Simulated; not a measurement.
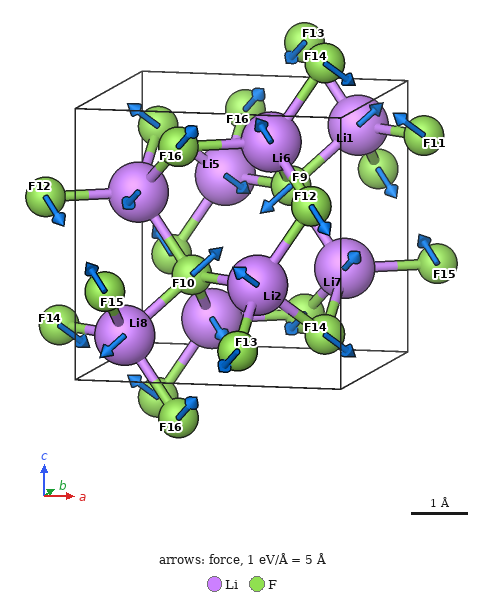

Starting geometry of solid LiF (a generated structure, set up in Pa-3) (coarse preliminary run) with the computed forces as blue arrows. Style: ball-and-stick. Shown: the cell of the calculation, slightly off an axis.

Theory: DFT PBE, scalar-relativistic, plane waves, PAW.

Input
```yaml
crystal:
  lattice:
    - [4.92291311, 0.0, 0.0]
    - [0.0, 4.92291311, 0.0]
    - [0.0, 0.0, 4.92291311]
  atoms:
    - { symbol: Li, position: [0.851075, 0.851075, 0.851075] }
    - { symbol: Li, position: [0.648925, 0.148925, 0.351075] }
    - { symbol: Li, position: [0.351075, 0.648925, 0.148925] }
    - { symbol: Li, position: [0.148925, 0.351075, 0.648925] }
    - { symbol: Li, position: [0.351075, 0.851075, 0.648925] }
    - { symbol: Li, position: [0.648925, 0.351075, 0.851075] }
    - { symbol: Li, position: [0.851075, 0.648925, 0.351075] }
    - { symbol: Li, position: [0.148925, 0.148925, 0.148925] }
    - { symbol: F, position: [0.648925, 0.648925, 0.648925] }
    - { symbol: F, position: [0.351075, 0.351075, 0.351075] }
    - { symbol: F, position: [0.148925, 0.648925, 0.851075] }
    - { symbol: F, position: [0.851075, 0.148925, 0.648925] }
    - { symbol: F, position: [0.648925, 0.851075, 0.148925] }
    - { symbol: F, position: [0.851075, 0.351075, 0.148925] }
    - { symbol: F, position: [0.148925, 0.851075, 0.351075] }
    - { symbol: F, position: [0.351075, 0.148925, 0.851075] }
basis:
  ecutwfc: 420
kpoints:
  mp_grid: { grid: [4, 4, 4] }
hamiltonian:
  xc: pbe
scf:
  occupations: { method: gaussian, width: 0.1 }
  lower_state_search: "off"
output:
  forces: true
  stress: true
  eigenvalues: true
relax:
  adjacent_minimum: "off"
  f_tol: 0.04
  max_steps: 70
  cell: { stress_tol: 0.4 }
```

Run as
```bash
dft run input.yaml --threads 1 --pin off --max-ram 2560MiB --backend cpu --events-out ev --progress --plain --runs-dir out
```

Question: What follows when this structure is relaxed?

Answer: It isn't relaxed: the largest force vector, on F atoms, is 0.16 eV/Å. Measured relative to the changing cell, the final displacements run against the starting forces (cosine between the two patterns −0.74). After 5 accepted moves (7 points after the start) the energy has fallen by 143 meV per atom. The largest force component goes from 0.093 to 0.027 eV/Å. The pressure goes from 25.17 to 0.23 GPa. The SCF was repeated twice at an unchanged geometry on a basis and grid sized afresh for the cell, which shifted the energy by 26.1 meV per atom at most. The largest moves relative to the cell, 0.068 Å, are those of 8 atoms (Li1, Li2, Li3, Li4 and others). Li2 goes along [1 1 −1]. By element the largest moves are Li 0.068 Å, F 0.010 Å. The volume changes by +31.4 %, with a = b = c 4.923 → 5.392 Å (+9.5 %). Among the contacts that change: Li1–Li8 2.540 → 2.918 Å, Li1–F11 1.772 → 1.954 Å, Li1–F9 1.724 → 1.810 Å. Bond angles that change, for instance: F10–Li8–F14 98.8° → 100.9°. The space group stays Pa-3 (No. 205).

Cost: the PBE cell relaxation behind this (16 atoms in its input) took 34 s of wall time on one thread of Intel Xeon Platinum 8488C (Sapphire Rapids), with a peak memory of 0.47 GiB. The host was shared, and the program was a development build.
